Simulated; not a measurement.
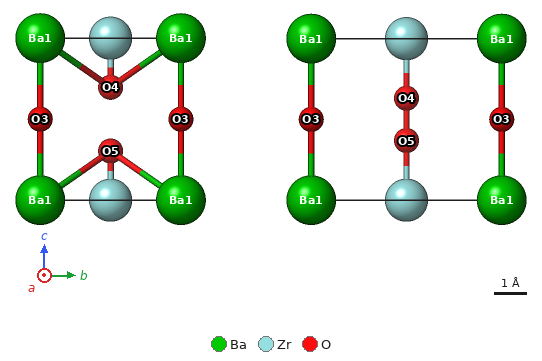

Two geometries of solid BaZrO3 (a generated structure, set up in P4/mmm) (coarse preliminary run), drawn at one scale. One is the start of a relaxation, the other its converged end. Style: ball-and-stick. Shown: the cell of the calculation, along the a axis.

Method: DFT PBE, scalar-relativistic, plane waves, PAW. (plane-wave cutoff 420 eV; k-point mesh 4 × 4 × 4; occupations gaussian; smearing width 0.1 eV; no spin polarisation; cell and atoms relaxed; force threshold 0.04 eV/Å; at most 70 steps)

Question: Which geometry has the lower energy?

Answer: The right one is the relaxed one. After 15 accepted moves (20 points after the start) the energy has fallen by 6.982 eV per cell of the calculation. The largest force component goes from 19 to 0.014 eV/Å. The pressure goes from 34.28 to 0.06 GPa. The line search rejected the trial step at point 3 of the run, counted from 0. The SCF was repeated 4 times at an unchanged geometry on a basis and grid sized afresh for the cell, which shifted the energy by 0.269 eV per cell of the calculation at most. The largest moves relative to the cell, 0.33 Å, are those of O atoms. Ba and Zr stay in place. Cell: a = b 4.401 → 5.959 Å (+35.4 %), c 5.067 → 5.052 Å (−0.3 %). Volume +82.8 %. Some distances before and after: Ba–O 3.471 → 4.608 Å, Ba–Zr 3.112 → 4.214 Å, O–O 1.992 → 1.323 Å, O–Zr 1.538 → 1.864 Å. New near contacts form, among them: O–O (1.99 → 1.32 Å). The space group stays P4/mmm (No. 123). Cost: 110 s on 1 thread of Arm Neoverse V1, on a shared host, peak memory 0.44 GiB.

Limits of the set-up: without a dispersion correction the spacing of layers or molecules that only dispersion holds together is unreliable.
